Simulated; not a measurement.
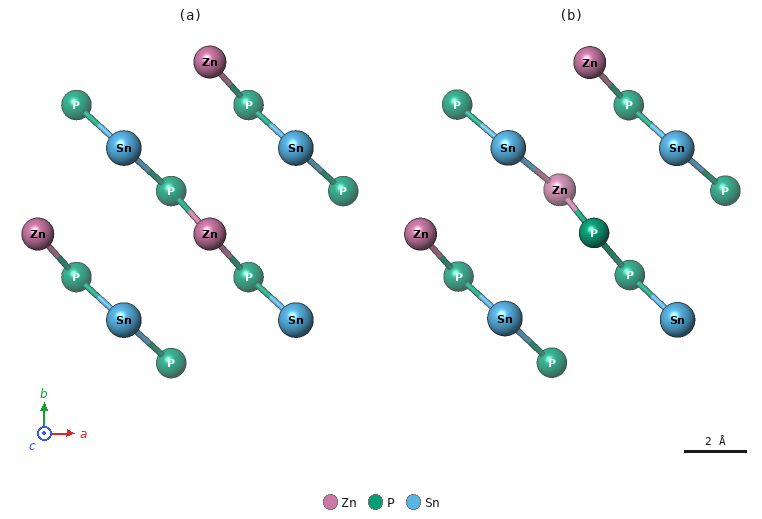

Left: perfect ZnSnP2. Right: the same region with a pair of point defects, after relaxing the atoms in a supercell of 64 sites. The picture is a ball-and-stick view of the atoms within 6.0 Å of one point, in a slice 4.2 Å thick across the line of sight, seen along the c axis.

Level of theory: DFT, PBEsol, PAW, plane waves. Set-up: plane-wave cutoff 420 eV; k-point mesh 1 × 1 × 1; mesh shifted by (0.25, 0.25, 0.25); no spin polarisation. Fermi-Dirac smearing of 0.01 eV. The axes drawn are those of the host's conventional cell.

**What kind of defect was made?**

A phosphorus atom is replaced by zinc and a zinc atom is replaced by phosphorus, the two sites 2.4 Å apart.

The charge state of the cell is 0.

**How does the lattice respond?**

In the host the P atom has 2 Zn at 2.36 Å, 2 Sn at 2.52 Å; the Zn atom ends with 1 P at 2.25 Å, 1 Zn at 2.41 Å, 2 Sn at 2.55 Å. In the host the Zn atom has 4 P at 2.36 Å; the P atom ends with 3 P at 2.21 to 2.51 Å, 1 Zn at 2.25 Å. Of the host's atoms, a zinc atom moves furthest from its site, by 0.23 Å. The Zn atom itself moves about 0.25 Å from where it was put, the exact value depending on how a shift of the host is counted. The P atom itself moves about 0.13 Å from where it was put, the exact value depending on how a shift of the host is counted.

The PBEsol relaxation behind this (64 atoms in its input) took 12 s of wall time on one NVIDIA GB300 GPU, with 8 threads of Arm Neoverse V2. The command was `dft run in.yaml --threads 8 --pin off --max-ram 118750MiB --runs-dir r --events-out ev --progress --plain --backend cuda --devices 0,`. The machine was shared with other jobs. The program was a development build.
